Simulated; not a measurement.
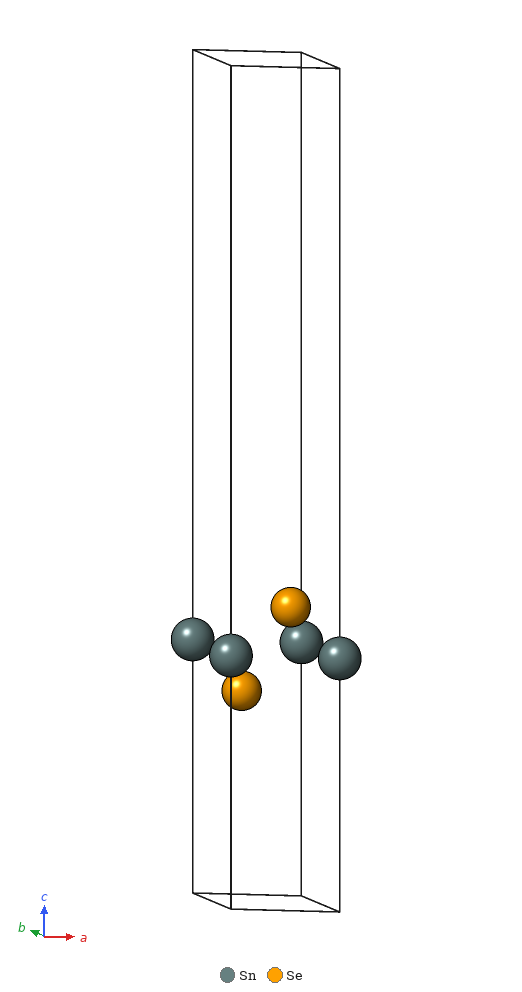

The image is a spheres-only drawing of a crystal, viewed from the side at a slight tilt. The edges of the simulation cell are marked.

Here is the input:
```yaml
crystal:
  lattice:
    - [3.86862685, -2.887e-07, 0.0]
    - [-1.934313175, 3.3503292742, 0.0]
    - [0.0, 0.0, 29.937]
  atoms:
    - { symbol: Sn, position: [0.0, 0.0, 0.300631] }
    - { symbol: Se, position: [0.6666666667, 0.3333333333, 0.353932] }
    - { symbol: Se, position: [0.3333333333, 0.6666666667, 0.24733] }
  periodic: [true, true, false]
basis:
  ecutwfc: 420
kpoints:
  mp_grid: { grid: [12, 12, 1] }
  band_path:
    path:
      - [0.0, 0.0, 0.0]
      - [0.5, 0.0, 0.0]
      - [0.33333333, 0.33333333, 0.0]
      - [0.0, 0.0, 0.0]
    npoints: 14
hamiltonian:
  xc: pbe
scf:
  occupations: { method: gaussian, width: 0.02 }
  n_extra_bands: 7
output:
  forces: true
  stress: true
  eigenvalues: true
  populations: true
  dos: { projected: true, de: 0.02, nscf_kmesh: { grid: [18, 18, 1] } }
  bader: true
  write_density: true
  write_potential: true
  elf: true
  volumetric_format: npy
```
Run as:
```sh
dft run input.yaml --threads 1 --pin off --max-ram 3072MiB --backend cpu --events-out ev --progress --plain --runs-dir out
```

The calculation used DFT PBE, scalar-relativistic, plane waves, PAW, with a kinetic-energy cutoff of 420 eV, the zone sampled with 12×12×1 points, Gaussian smearing of 0.02 eV, no spin polarisation.

Question: What charge does Bader's analysis assign to each element?

Answer: Sn +1.24 e; Se -0.62 e.

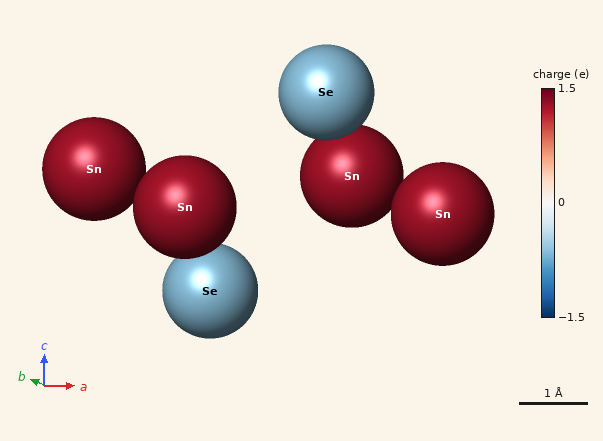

The atoms coloured by those charges.

It goes back to a structure type filled with these elements by a generator (whether the compound takes this form wasn't checked). Earlier steps of the study may have refined or changed the cell and positions. An electronic-structure calculation with the program was run on it.

The PBE single point behind this (3 atoms in its input) took 33 s (wall time) on one thread of AMD EPYC 9R45 (Zen 5), with a peak memory of 0.7 GiB. The host was shared with other jobs. The program was a development build.
